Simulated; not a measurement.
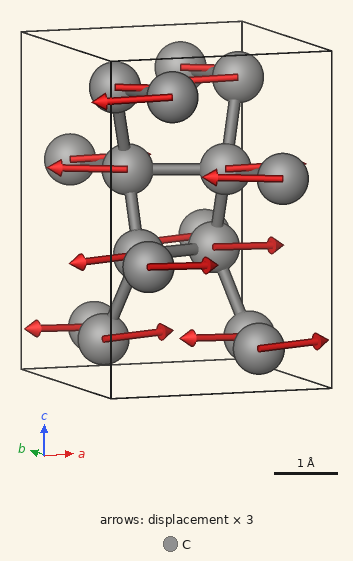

This is a relaxation of solid C (a generated structure, set up in Ccce) (coarse preliminary run). The starting structure is drawn; red arrows show the displacements (the part carried along by the change of the cell is left out), 3 times their true length.

A ball-and-stick model of the conventional cell (2 times the calculation's cell), seen slightly off an axis. Lengths and directions refer to the drawn axes.

Computed with DFT PBE, scalar-relativistic, plane waves, PAW. Settings: plane-wave cutoff 420 eV; k-point mesh 6 × 6 × 4; occupations gaussian; smearing width 0.1 eV; no spin polarisation; cell and atoms relaxed; force threshold 0.04 eV/Å; at most 70 steps.

> Describe the change and its energy.

The energy falls by 13.901 eV per cell of the calculation in 28 accepted moves (33 points after the start). The largest force component goes from 4.4 to 0.0016 eV/Å. Pressure: 75.43 GPa at the start and 0.08 GPa at the end. At 5 points the geometry stayed and the basis and grid were re-selected for the new cell (energy shift of 1.375 eV per cell of the calculation at most each time). The largest moves relative to the cell, 0.44 Å, are those of C atoms. Cell: a 3.767 → 7.954 Å (+111.1 %), b 4.045 → 4.269 Å (+5.6 %), c 5.424 → 4.936 Å (−9.0 %). Volume +102.8 %. Among the contacts that change: C–C 1.562 → 4.040 Å, C–C 1.975 → 4.164 Å, C–C 1.559 → 1.422 Å, C–C 1.414 → 1.425 Å. Near contacts open: C–C (1.56 → 4.04 Å). Among the angles between lasting bonds that change: C–C–C 135.9° → 120.0°, C–C–C 104.7° → 120.0°, C–C–C 110.7° → 120.0°. The space group (tolerance 0.01 Å) goes from Ccce (No. 68) to Fmmm (No. 69).

Timing: the PBE cell relaxation behind this (8 atoms in its input) needed 2 min of wall time on one thread of Arm Neoverse V1, with a peak memory of 0.36 GiB. The command was `dft run input.yaml --threads 1 --pin off --max-ram 2560MiB --backend cpu --events-out ev --progress --plain --runs-dir out`. The host was shared, and the program was a development build.
